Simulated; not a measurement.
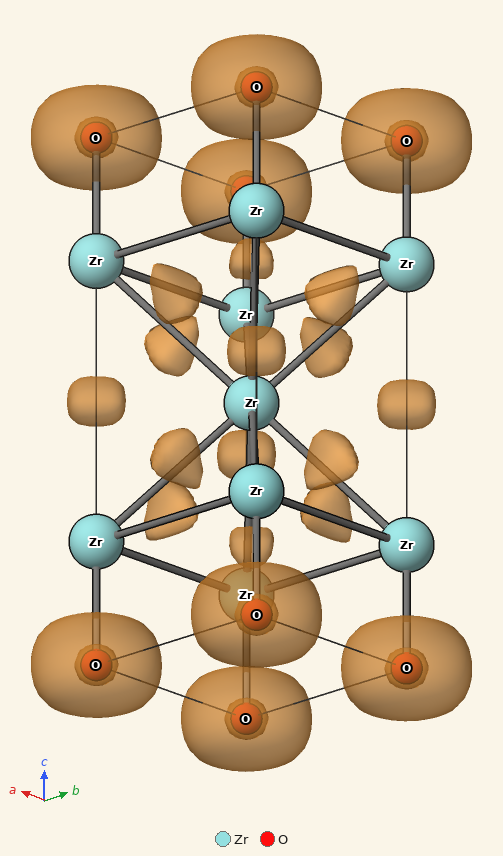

Zr3O. Isosurface of the electron localisation function at 0.65 (orange), seen at an oblique angle. Core shells and regions of very low density are left out. Sticks mark near contacts.

Space group P4/mmm; a structure generated by program, which may or may not match a known phase.

Level of theory: DFT PBE, scalar-relativistic, plane waves, PAW.

```
Zr O
1.0
     3.26982    0.00000    0.00000
     0.00000    3.26982    0.00000
     0.00000    0.00000    8.34035
Zr O
3 1
Direct
  0.50000 0.50000 0.50000
  0.00000 0.00000 0.76602
  0.00000 0.00000 0.23398
  0.00000 0.00000 0.00000
```

Identify the bonds, lone pairs and shells in this picture.

Answer. The surface consists of one region wrapped around O (its valence shell) and seven pockets between the atoms, centred on no nucleus (multi-centre or interstitial), counted in one cell of 4 atoms. Any copies at cell faces, edges or corners count once.

Values along some short contacts:
Zr–O (1.95 Å): the ELF peaks at about 0.85 in the valence shell of O, 0.6 Å from its nucleus, and drops to about 0.25 between the two atoms (no localised pair shows between them). Zr–Zr (3.20 Å): the ELF is about 0.20 at the midpoint: no shared electron pair shows on this line.

Does the calculation make it a metal, or give it a gap?

Answer. It is metallic or semimetallic at this level of theory: no gap opens.

Run time: the PBE cell relaxation behind this (4 atoms in its input) took 80 s on one thread of Arm Neoverse V2, with a peak memory of 0.55 GiB. Command: `dft run input.yaml --threads 1 --pin off --max-ram 2560MiB --backend cpu --events-out ev --progress --plain --runs-dir out`. The host was shared, and the program was a development build.
